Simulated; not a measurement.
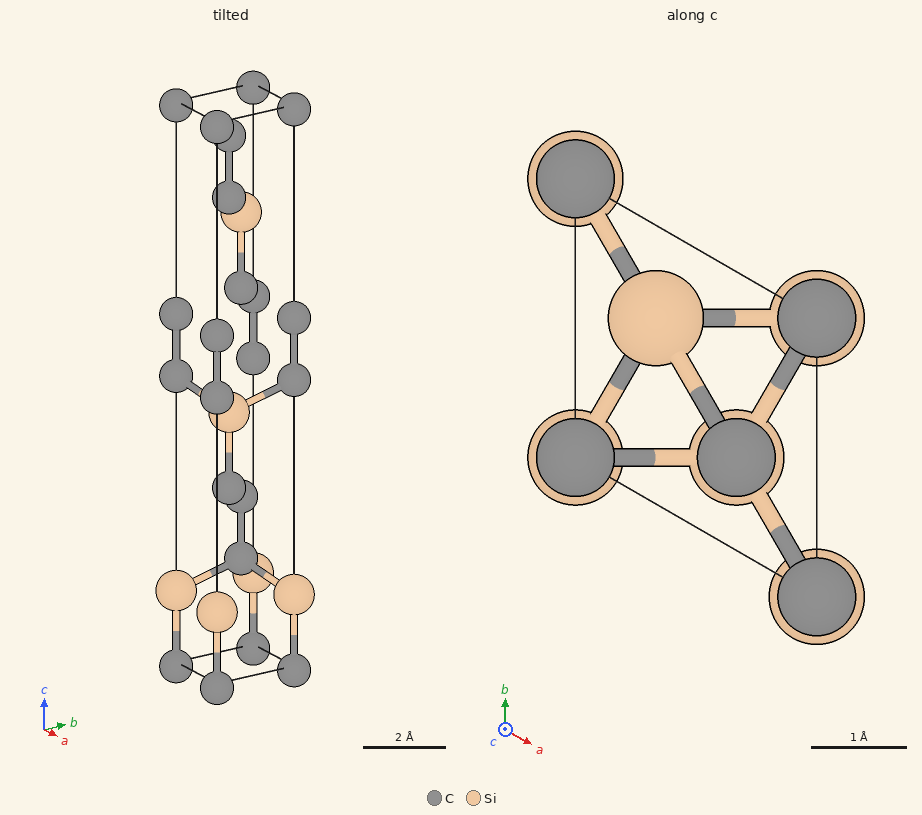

The crystal in a ball-and-stick representation, seen slightly off an axis and along the c axis. The frame is the conventional unit cell; atoms at its boundary are shown with their periodic copies.

SiC$_{3}$, space group R3m (No. 160), a = 2.934 Å, b = 2.934 Å, c = 14.010 Å, α = 90.00°, β = 90.00°, γ = 120.00°. The structure was taken from a structure type filled with these elements by a generator (whether the compound takes this form wasn't checked). The cell was then strained or its atoms displaced on purpose. The program was used for an electronic-structure calculation on it.

This one geometry was computed with an electronic-structure code (DFT, plane waves, PAW) at three levels of theory: r2SCAN, HSE06 and PBE. It was relaxed with r2SCAN and then strained.

Q: Which level gives the highest pressure at this volume, and what does that say about its equilibrium volume?

A: Highest: PBE (-12.5 GPa), which points to the largest equilibrium volume. Lowest, with the smallest volume: HSE06 (-19.2 GPa). Levels within 0.5 GPa of each other can't be told apart.

Q: How does the band gap change with the level of theory?

A: PBE: a gap of 1.83 eV, indirect; r2SCAN: a gap of 2.07 eV, indirect; HSE06: a gap of 2.76 eV, indirect.

Q: Collect the results in a table.

A:
| level | cutoff (eV) | k-mesh of the run's cell | gap (eV) | pressure (GPa) |
| --- | --- | --- | --- | --- |
| r2SCAN | 500 | 10×10×10 | 2.07 | -15.9 |
| HSE06 | 420 | 8×8×8 | 2.76 | -19.2 |
| PBE | 420 | 10×10×10 | 1.83 | -12.5 |

Gaps are taken on the k-mesh, the band path or extra points of each run.

Wall time of the runs with 4 atoms in the input: PBE single point, 2 s; r2SCAN single point, 4.4 s; HSE06 single point, 90 s. They ran on 4 threads (processor not recorded). Each time covers all that its run computed. The program was a development build.
